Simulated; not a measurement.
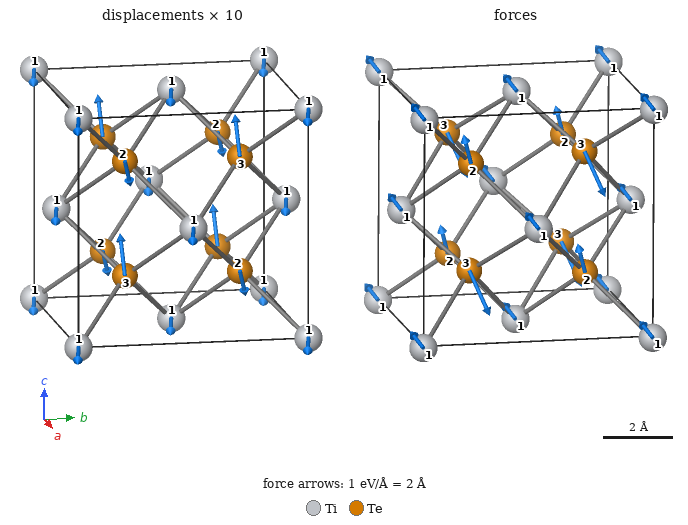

Left: crystalline TiTe$_{2}$ (built on the fluorite type), with blue arrows for the displacements applied to it (without the part that the change of the cell carries along). Right: the displaced structure with the computed forces. Besides, the cell is strained by +0.8 % along [3 2 2], −0.5 % along [2 −2 −1], −0.7 % along [1 2 −3] (volume −0.4 %). Style: ball-and-stick. Shown: the conventional cell (4 times the calculation's cell), slightly off an axis. Lengths and directions refer to the drawn axes.

Level of theory: DFT PBE, scalar-relativistic, plane waves, PAW. Settings: plane-wave cutoff 420 eV; k-point mesh 10 × 10 × 10; occupations gaussian; smearing width 0.05 eV; no spin polarisation.

**How do the forces relate to the distortion?**

Atoms are displaced by up to 0.13 Å (root mean square over those that move 0.11 Å) relative to the cell: Te3 0.13 Å along [−1 0 2], Ti1 0.09 Å roughly along [3 −1 −1]. No relaxation follows. It costs 28.2 meV per atom. Pressure: −0.1 GPa before, 0.7 GPa after. The principal stresses (compression positive) are 2.2 GPa along [1 1 −1], 1.1 GPa along [1 2 3], −1.1 GPa roughly along [3 −2 0]. The largest force is 0.74 eV/Å, on Te3, along [1 1 −3]. The forces mostly point back along the displacements (cosine −0.93). Both are metals. Some distances before and after: Te–Ti 2.982 → 2.813 to 3.141 Å. The space group (tolerance 0.01 Å) goes from Fm-3m (No. 225) to P1 (No. 1).

Run times: of two timed runs behind this (PBE single point; inputs of 3 atoms), the shorter took 3.1 s of wall time and the longer 58 s, on 2 threads of Arm Neoverse V2. Launch command: `dft run input.yaml --threads 2 --pin off --max-ram 2662MiB --backend cpu --events-out ev --progress --plain --runs-dir out`. The hosts were shared, and the program was a development build.
